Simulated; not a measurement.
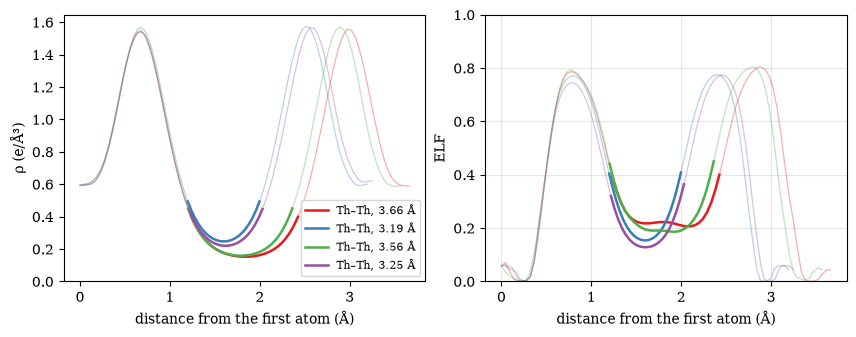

The picture shows: Th (distorted or defective cell). Valence electron density and ELF along straight lines between neighbouring atoms. Thin, pale parts lie inside the atomic spheres.

Changed on purpose from its base cell (Th vacancy; atom 1 moved -0.125 of the way to it and -0.350 A across, host rigid); not relaxed (largest force 1.6 eV/Å).

Method: DFT PBE, scalar-relativistic, plane waves, PAW.

The density is the valence pseudo-density of a PAW calculation; it isn't the true density close to the nuclei.

Q: Compare the contacts.

A: Th–Th (3.66 Å): ρ at the midpoint is about 0.15 e/Å³; the ELF is about 0.20 at the midpoint (no localised pair shows between them).
Th–Th (3.19 Å): the density is about 0.25 e/Å³ at the midpoint; the ELF is about 0.15 at the midpoint (no shared electron pair shows on this line).
Th–Th (3.56 Å): the density is about 0.16 e/Å³ at the midpoint; the ELF is about 0.20 at the midpoint (no shared electron pair shows on this line).
Th–Th (3.25 Å): ρ is about 0.22 e/Å³ halfway; the ELF is about 0.15 at the midpoint: no shared electron pair shows on this line.

Cost: the PBE single point behind this (7 atoms in its input) needed 32 s of wall time on 4 threads of Arm Neoverse V1, with a peak memory of 1 GiB. The command was `dft run input.yaml --threads 4 --pin off --max-ram 10240MiB --backend cpu --events-out ev --progress --plain --runs-dir out`. The machine was shared, and the program was a development build.
